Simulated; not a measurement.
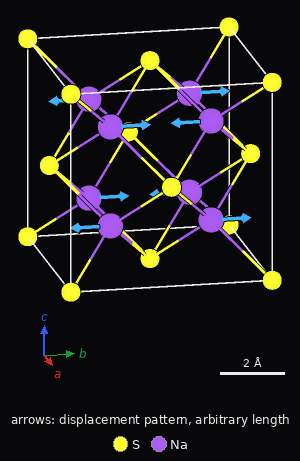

The lowest optical mode of a crystal of Na₂S (a generated structure) at a fixed volume, space group Fm-3m (No. 225), at the zone centre. The blue arrows are the displacements of the atoms (eigenvector over the root of the mass), of arbitrary overall length and sign. A ball-and-stick model of the conventional cell (4 times the calculation's cell), seen slightly off an axis. Lengths and directions refer to the drawn axes.

Theory: DFT PBE+D3(BJ), scalar-relativistic, plane waves, PAW. (plane-wave cutoff 420 eV; k-point mesh 6 × 6 × 6; occupations fixed; no spin polarisation)

Frequencies are those without the non-analytic (LO–TO) term.

Is the structure stable against all modes at this point?

Answer. Yes: this softest mode has a real frequency, and so have all others here. That speaks for this wave vector alone: the rest of the zone isn't judged here. This is the T₂g mode (triply degenerate; one member of the set is drawn) at 198 cm⁻¹, the lowest optical level, Raman-active by symmetry. The S atoms stay at rest; atoms of one kind move against one another, with no net shift of their sublattice.

Timing: the PBE+D3(BJ) phonon run behind this took 76 s of wall time on one thread of Arm Neoverse N1. The command was `dft run input.yaml --threads 1 --pin off --max-ram 2560MiB --backend cpu --events-out ev --progress --plain --runs-dir out`. The host was shared with other jobs. The program was a development build.
